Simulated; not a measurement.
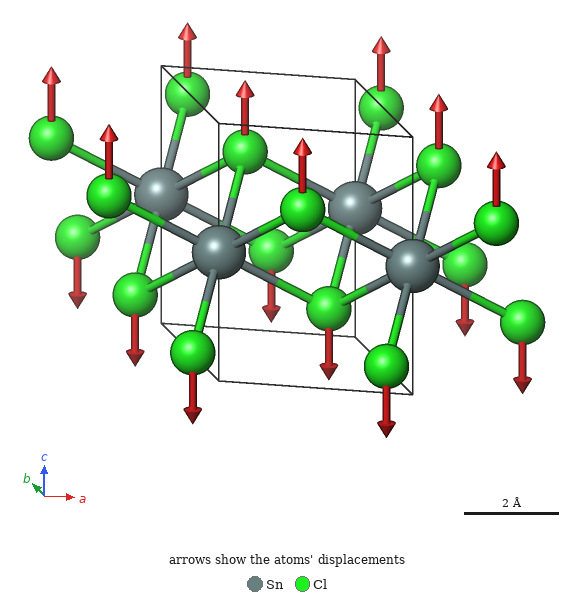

One vibrational mode of crystalline SnCl2 (a generated structure) at the zone centre. The red arrows give the relative displacements of the atoms. Style: ball-and-stick. Shown: the cell of the calculation, slightly off an axis.

Level of theory: DFT PBE+D3(BJ), scalar-relativistic, plane waves, PAW. (plane-wave cutoff 420 eV; k-point mesh 10 × 10 × 6; occupations fixed; no spin polarisation)

Frequencies are those without the non-analytic (LO–TO) term.

> Describe the mode and give its frequency.

This is the A₁g mode at 180 cm⁻¹, the highest optical level, Raman-active by symmetry. The Sn atoms stay at rest; all motion is along c; atoms of one kind move against one another, with no net shift of their sublattice.

The PBE+D3(BJ) phonon run behind this took 8.6 min of wall time on one thread of Intel Xeon Platinum 8259CL (Skylake/Cascade Lake), with a peak memory of 1.4 GiB. The host was shared with other jobs. The program was a development build.
